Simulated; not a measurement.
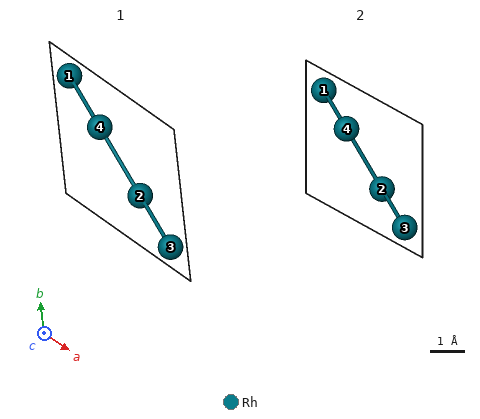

Two geometries of a crystal of Rh (built on the alpha-gallium_64 type) (coarse preliminary run), drawn at one scale. One is the start of a relaxation, the other its converged end. Style: ball-and-stick. Shown: the cell of the calculation, along the c axis.

Theory: DFT r2SCAN, scalar-relativistic, plane waves, PAW. Settings: plane-wave cutoff 500 eV; k-point mesh 6 × 6 × 4; occupations gaussian; smearing width 0.1 eV; no spin polarisation; cell and atoms relaxed; force threshold 0.04 eV/Å; at most 70 steps.

Which of the two is the end point?

Structure 1 is the relaxed one. Case: alpha-gallium type (Cmce, No. 64). The largest moves relative to the cell, 0.31 Å, are those of Rh1, Rh2, Rh3 and Rh4. Rh2 goes roughly along [0 1 3]. Cell: a = b 4.025 → 4.618 Å (+14.7 %), c 4.096 → 3.783 Å (−7.7 %), γ 118.9° → 131.5°. Volume +4.0 %. Among the contacts that change: Rh1–Rh2 3.380 → 2.679 Å, Rh1–Rh3 2.210 → 2.406 Å, Rh1–Rh2 (another image) 2.481 → 2.677 Å, Rh1–Rh4 2.454 → 2.614 Å. New near contacts form: Rh1–Rh2 (3.38 → 2.68 Å), Rh3–Rh4 (3.38 → 2.68 Å). The space group (tolerance 0.01 Å) goes from Cmce (No. 64) to Fmmm (No. 69). The energy falls by 479 meV per atom in 8 accepted moves (10 points after the start). The largest force component goes from 0.63 to 0.0071 eV/Å. The pressure goes from 36.87 to 0.19 GPa. The line search rejected the trial step at point 6 of the run, counted from 0. The SCF was repeated once at an unchanged geometry on a basis and grid sized afresh for the cell, which shifted the energy by 2.2 meV per atom at most.

Limits of the set-up: the k-point mesh may be coarse for a cell with partly filled bands.

Cost: the r2SCAN cell relaxation behind this (4 atoms in its input) took 3.7 min of wall time on one thread (processor not recorded). The program was a development build.
